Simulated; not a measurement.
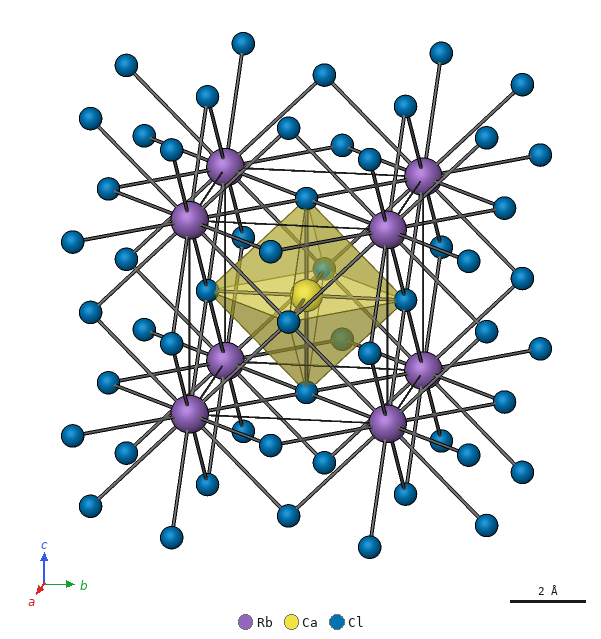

Polyhedral representation of a periodic structure, projected slightly off an axis. The conventional unit cell is outlined; an atom on or near a face, edge or corner is repeated at each equivalent position. A few atoms beyond the faces are included.

RbCaCl3, cubic perovskite, space group Pm-3m (No. 221), a = 5.368 Å, b = 5.368 Å, c = 5.368 Å, α = 90.00°, β = 90.00°, γ = 90.00°. Origin of the cell: a structure type filled with these elements by a generator (whether the compound takes this form wasn't checked). Earlier steps of the study may have refined or changed the cell and positions. An electronic-structure calculation with the program was run on it.

This one geometry was computed with an electronic-structure code (DFT, plane waves, PAW) at three levels of theory: HSE06, PBE and r2SCAN. It was relaxed beforehand with r2SCAN.

Question: How does the band gap change with the level of theory?

Answer: PBE: a gap of 5.04 eV, indirect; r2SCAN: a gap of 5.74 eV, indirect; HSE06: a gap of 6.33 eV, indirect.

Question: Collect the results in a table.

Answer:
| level | cutoff (eV) | k-mesh of the run's cell | gap (eV) | pressure (GPa) |
| --- | --- | --- | --- | --- |
| HSE06 | 420 | 4×4×4 | 6.33 | 0.5 |
| PBE | 420 | 6×6×6 | 5.04 | 0.8 |
| r2SCAN | 500 | 6×6×6 | 5.74 | 0.0 |

Gaps are taken on the k-mesh, the band path or extra points of each run.

Wall-clock times with 5 atoms in the input: PBE single point, 4 s; r2SCAN single point, 10 s; HSE06 single point, 1.8 min. They ran on 2 threads (processor not recorded). This isn't a like-for-like benchmark. The program was a development build.
